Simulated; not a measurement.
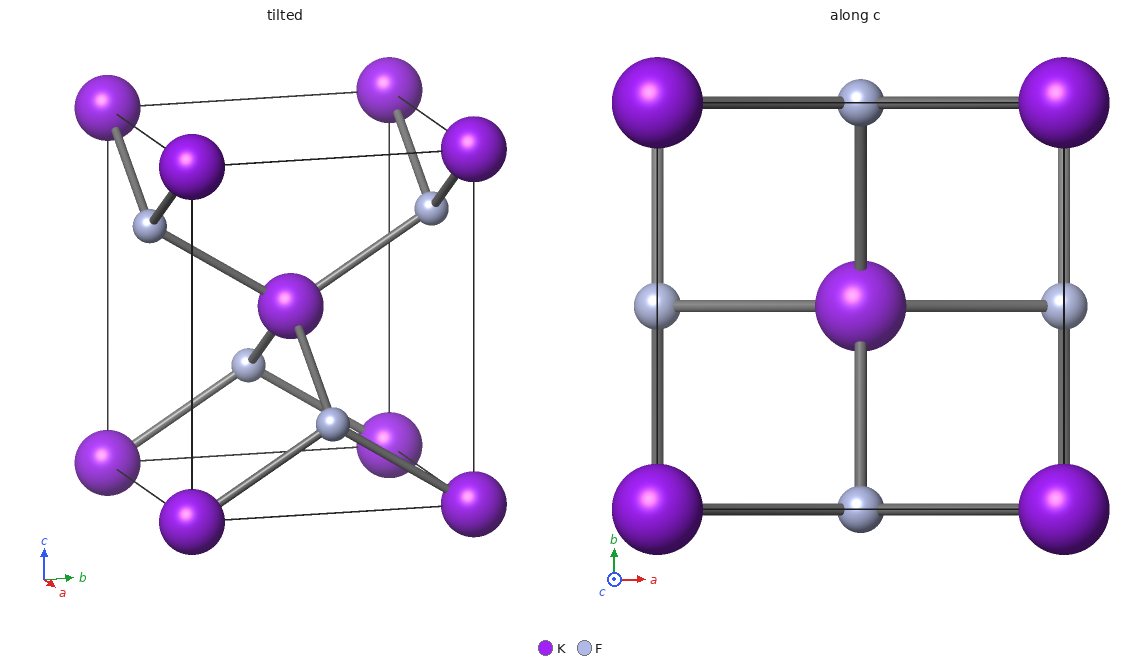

View slightly off an axis and along the c axis, drawn as a ball-and-stick model. The lines enclose the conventional unit cell; boundary atoms appear with their images.

KF, space group I-4m2 (No. 119), a = 4.322 Å, b = 4.322 Å, c = 5.334 Å, α = 90.00°, β = 90.00°, γ = 90.00°. Starting structure: a structure type filled with these elements by a generator (whether the compound takes this form wasn't checked). The cell was then strained or its atoms displaced on purpose. The program was used for an electronic-structure calculation on it.

This one geometry was computed with an electronic-structure code (DFT, plane waves, PAW) at three levels of theory: PBE, HSE06 and r2SCAN. It was relaxed with r2SCAN and then strained.

How does the band gap change with the level of theory?

PBE: a gap of 5.18 eV, indirect; r2SCAN: a gap of 5.76 eV, indirect; HSE06: a gap of 7.05 eV, indirect.

Collect the results in a table.

| level | cutoff (eV) | k-mesh of the run's cell | gap (eV) | pressure (GPa) |
| --- | --- | --- | --- | --- |
| PBE | 420 | 8×8×8 | 5.18 | 1.0 |
| HSE06 | 420 | 6×6×6 | 7.05 | 0.5 |
| r2SCAN | 500 | 8×8×8 | 5.76 | 0.1 |

Gaps are taken on the k-mesh or band path of each run.

Wall-clock times with 2 atoms in the input: PBE single point, 2.2 s; r2SCAN single point, 5.8 s; HSE06 single point, 52 s. They ran on 4 threads of Arm Neoverse N1. Launch command: `dft run input.yaml --threads 4 --pin off --max-ram 3686MiB --backend cpu --events-out ev --progress --plain --runs-dir out`. Each time covers all that its run computed. The hosts were shared, and the program was a development build.
